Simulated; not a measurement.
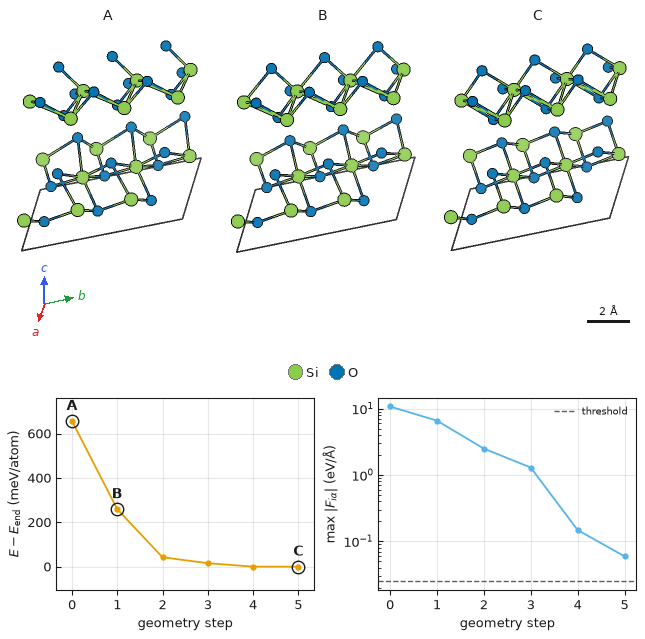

Frames of a relaxation of a free-standing layer of SiO$_{2}$ (a generated structure, set up in P1) (coarse preliminary run), marked on the history of the run. Style: ball-and-stick. Shown: the 1 × 3 repeat of the cell, outlined in the plane, without the vacuum, from a free direction.

Computed with DFT PBE+D3(BJ), scalar-relativistic, plane waves, PAW.

Input
```yaml
crystal:
  lattice:
    - [5.335178407, 0.0062160627, 0.0]
    - [-1.3311028257, 2.3707048614, 0.0]
    - [0.0, 0.0, 37.3247986914]
  atoms:
    - { symbol: Si, position: [0.499167425, 0.959140935, 0.2132910778] }
    - { symbol: Si, position: [1.0067191538, 1.0467624441, 0.2092485125] }
    - { symbol: Si, position: [0.5185082044, 0.9839352017, 0.3474157025] }
    - { symbol: Si, position: [0.9656615879, 0.9029612046, 0.3481643219] }
    - { symbol: O, position: [0.1427578803, 0.7461011405, 0.2442229933] }
    - { symbol: O, position: [0.6518590861, 0.5482945192, 0.239816592] }
    - { symbol: O, position: [0.3368487202, 0.3154930579, 0.1943087492] }
    - { symbol: O, position: [0.8738802898, 0.3752382241, 0.1897644811] }
    - { symbol: O, position: [0.3255801212, 0.4559385478, 0.3747679375] }
    - { symbol: O, position: [0.861532112, 0.2969654316, 0.3731507267] }
    - { symbol: O, position: [0.1603366206, 0.7031096552, 0.3139012896] }
    - { symbol: O, position: [0.6571487989, 0.6660596386, 0.3277193394] }
  periodic: [true, true, false]
basis:
  ecutwfc: 420
kpoints:
  mp_grid: { grid: [6, 6, 1] }
hamiltonian:
  xc: pbe
  dispersion: d3bj
scf:
  occupations: { method: gaussian, width: 0.1 }
  lower_state_search: "off"
output:
  forces: true
  stress: true
  eigenvalues: true
relax:
  adjacent_minimum: "off"
  f_tol: 0.025
  max_steps: 60
  cell: { stress_2d_tol: 0.08 }
```

Run as
```bash
dft run input.yaml --threads 1 --pin off --max-ram 2560MiB --backend cpu --events-out ev --progress --plain --runs-dir out
```

Describe the path.

Answer. The run was cut off at its time limit before the relaxation converged, so the last structure is only a point on the way. The energy falls by 656 meV per atom in 5 geometry steps. Largest force component: 11 eV/Å at the start, 0.059 eV/Å at the end. The largest move relative to the cell and the layer's centre is that of O5, 0.36 Å at 64° to the normal (−c side). Largest moves by element: O 0.36 Å, Si 0.27 Å. In the plane the drawn cell goes a 5.335 → 5.372 Å (+0.7 %), b 8.157 → 8.064 Å (−1.1 %). Near-neighbour distances that change, for instance: Si4–O11 2.289 → 1.801 Å, Si3–O9 2.245 → 1.802 Å, Si2–O5 2.121 → 1.804 Å, Si3–O11 2.091 → 1.801 Å. New near contacts form, among them: Si4–O11 (2.29 → 1.80 Å). Among the angles between lasting bonds that change: O6–Si2–O7 157.9° → 180.0°, O5–Si2–O6 75.7° → 96.3°, Si1–O5–Si2 76.7° → 96.4°. The run took 7.8 min on 1 thread of Intel(R) Xeon(R) Platinum 8259CL CPU @ 2.50GHz (Skylake/Cascade Lake), with other jobs on the host, peak memory 0.79 GiB. From step 0 to 1: O11 moves most (0.20 Å), energy −397 meV per atom. From step 1 to 5: O9 moves most (0.23 Å), energy −259 meV per atom.
